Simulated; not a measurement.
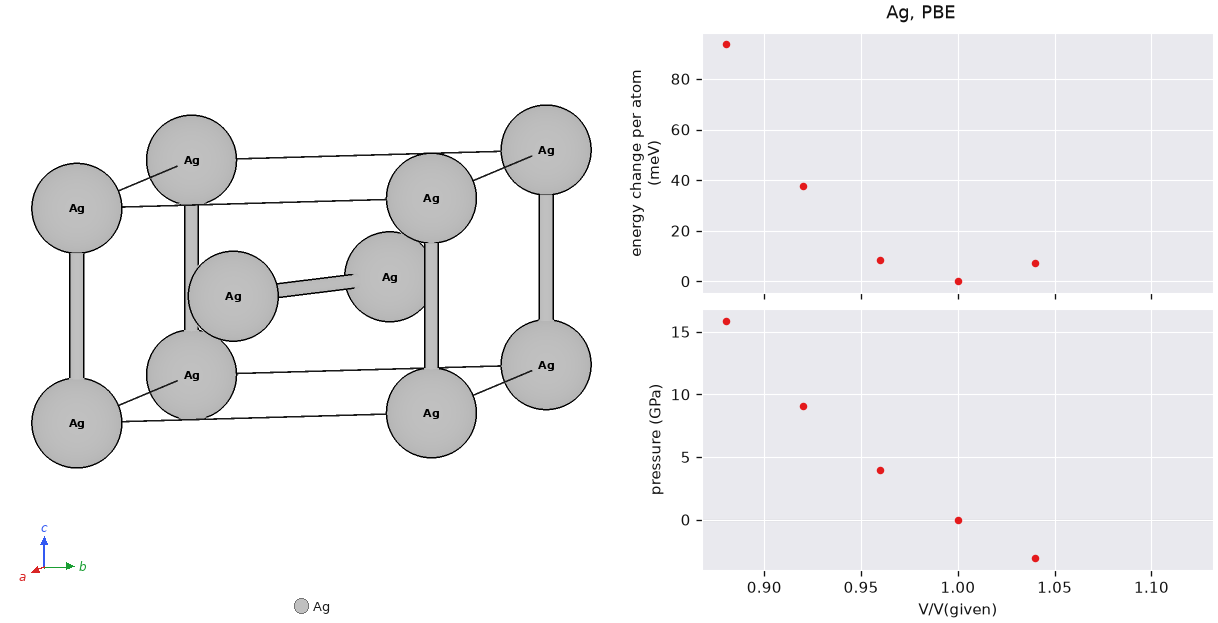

The plot gives the computed energy change per atom and pressure against V/V(given) for Ag, space group P6/mmm (No. 191). The conventional cell is drawn beside the plot.

Cell as given: a = 4.726 Å, b = 4.726 Å, c = 2.831 Å, α = 90.00°, β = 90.00°, γ = 120.00°; 3 atoms.

Calculation: plane-wave DFT, scalar-relativistic PAW made under PBE with cores redone for the functional, no dispersion; the given relaxed cell is scaled uniformly, energy at zero smearing counts from the unscaled cell, pressure at the given Fermi-Dirac smearing is positive in compression. Level: PBE, no spin polarisation.

wave cutoff 420 eV; smearing width 0.1 eV; k mesh 9×9×13.

V(given) is 18.25 Å³/atom.

The points at V/V(given) 1.08 and 1.12 are left out of the plot. What values does the calculation give there?

```tsv
V/V(given)	energy change per atom (meV)	pressure (GPa)
1.08	26.68	-5.33
1.12	55.16	-7.06
```

Cost: 7 timed runs behind this (PBE equation of state; inputs of 3 atoms) needed 11 to 17 s of wall time each (median 12 s), on one thread of Intel Xeon Platinum 8259CL (Skylake/Cascade Lake). The hosts were shared with other jobs. The program was a development build.
